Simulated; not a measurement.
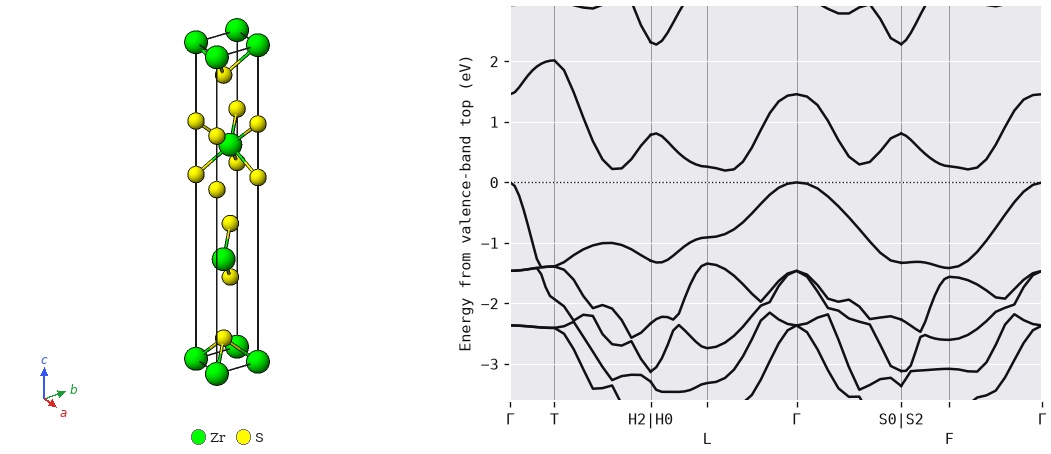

Band structure, beside the structure. Energies are counted from the top of the valence band.

The input:

```
crystal:
  lattice:
    - [1.7823799397, 1.029057538, 6.1727897407]
    - [-1.7823799397, 1.029057538, 6.1727897407]
    - [0.0, -2.058115076, 6.1727897407]
  atoms:
    - { symbol: Zr, position: [-0.0001166495, -0.0001166495, -0.0001166495] }
    - { symbol: S, position: [0.4178923885, 0.4178923885, 0.4178923885] }
    - { symbol: S, position: [0.2488909276, 0.2488909276, 0.2488909276] }
kpoints:
  mp_grid: { grid: [8, 8, 8] }
  band_path:
    path:
      - [[0.0, 0.0, 0.0], [-0.5, -0.5, -0.5], [-0.5, -0.18519451936, -0.81480548064]]
      - [[-0.18519451936, 0.18519451936, -0.5], [0.0, 0.0, -0.5], [0.0, 0.0, 0.0], [0.0, 0.34259725968, -0.34259725968]]
      - [[-0.34259725968, 0.0, -0.65740274032], [-0.5, 0.0, -0.5], [0.0, 0.0, 0.0]]
    npoints: 10
hamiltonian:
  xc: pbe
scf:
  occupations: { method: fermi_dirac, width: 0.02 }
  n_extra_bands: 4
output:
  forces: true
  stress: true
  eigenvalues: true
```

System: ZrS₂, space group R3m (No. 160), 3 atoms in the primitive cell, relaxed with r2SCAN+rVV10.

Method: PBE, built-in PAW set, no spin polarisation, no spin-orbit coupling, 8×8×8 k mesh, 420 eV cutoff, Fermi-Dirac smearing of 0.02 eV.

Q: Metal, semiconductor or insulator, and what is the gap?

A: The bands leave a gap. The gap along this path is 0.20 eV and indirect, from the valence-band top at Γ to the conduction-band bottom between L and Γ; the smallest direct gap is 0.99 eV, between L and Γ. At L the lowest conduction band lies only 0.06 eV higher.

Q: How many bands meet at the valence-band top?

A: The top valence level at Γ is a single band, not degenerate (spin aside).

Q: What are the direct gaps at L, F and T?

A: The direct gaps are 1.17 eV at L, 1.68 eV at F and 3.41 eV at T.

Q: How much do the top valence band and the lowest conduction band disperse along the path?

A: The top valence band spans 1.4 eV and the lowest conduction band 1.8 eV.

LDA, GGA and most meta-GGA functionals understate gaps. The usual form of ZrS2 is the layered CdI2 type. In reduced coordinates of the cell that was run, L is (0.5, 0, 0) and F is (0.5, 0.5, 0).

The PBE band structure behind this (3 atoms in its input) took 11 s (wall time) on 2 threads (processor not recorded). The program was a development build.
